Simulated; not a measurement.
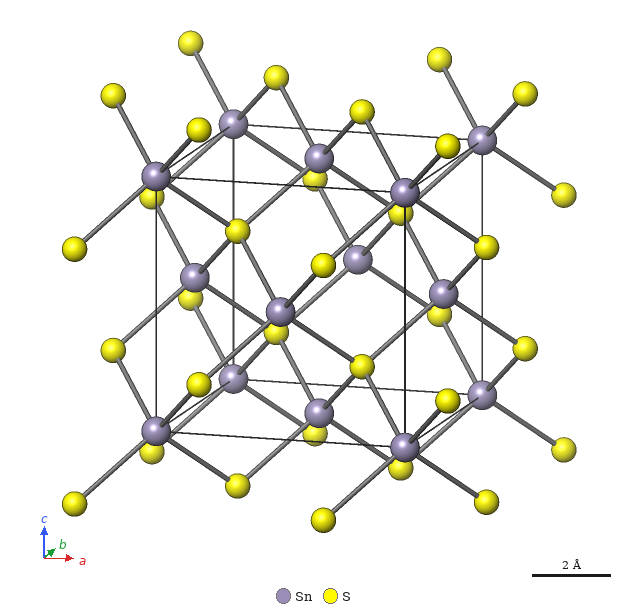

Ball-and-stick drawing of the structure, looking slightly off an axis. The lines enclose the conventional unit cell; boundary atoms appear with their images. Bonds that leave the box are completed with the atoms at their other ends.

SnS, zinc blende (sphalerite type), space group F-43m (No. 216), a = 6.717 Å, b = 6.717 Å, c = 6.717 Å, α = 90.00°, β = 90.00°, γ = 90.00°. The structure comes from a structure type filled with these elements by a generator (whether the compound takes this form wasn't checked). The cell was then strained or its atoms displaced on purpose. It was run through an electronic-structure code as a DFT input.

This one geometry was computed with an electronic-structure code (DFT, plane waves, PAW) at three levels of theory: PBE, HSE06 and r2SCAN. It was relaxed with r2SCAN and then strained.

How does the band gap change with the level of theory?

Answer. PBE: a gap of 0.44 eV, indirect; r2SCAN: a gap of 0.50 eV, indirect; HSE06: a gap of 0.85 eV, indirect.

Collect the results in a table.

Answer.
| level | cutoff (eV) | k-mesh of the run's cell | gap (eV) | pressure (GPa) |
| --- | --- | --- | --- | --- |
| PBE | 420 | 8×8×8 | 0.44 | -2.6 |
| HSE06 | 420 | 6×6×6 | 0.85 | -3.2 |
| r2SCAN | 500 | 8×8×8 | 0.50 | -3.3 |

Gaps are taken on the k-mesh, the band path or extra points of each run.

Wall time of the runs with 2 atoms in the input: PBE single point, 2.1 s; r2SCAN single point, 4.2 s; HSE06 single point, 81 s. They ran on 4 threads (processor not recorded). Launch command: `dft run input.yaml --threads 4 --pin off --max-ram 3686MiB --backend cpu --events-out ev --progress --plain --runs-dir out`. The times give a sense of scale, and aren't a controlled comparison. The program was a development build.
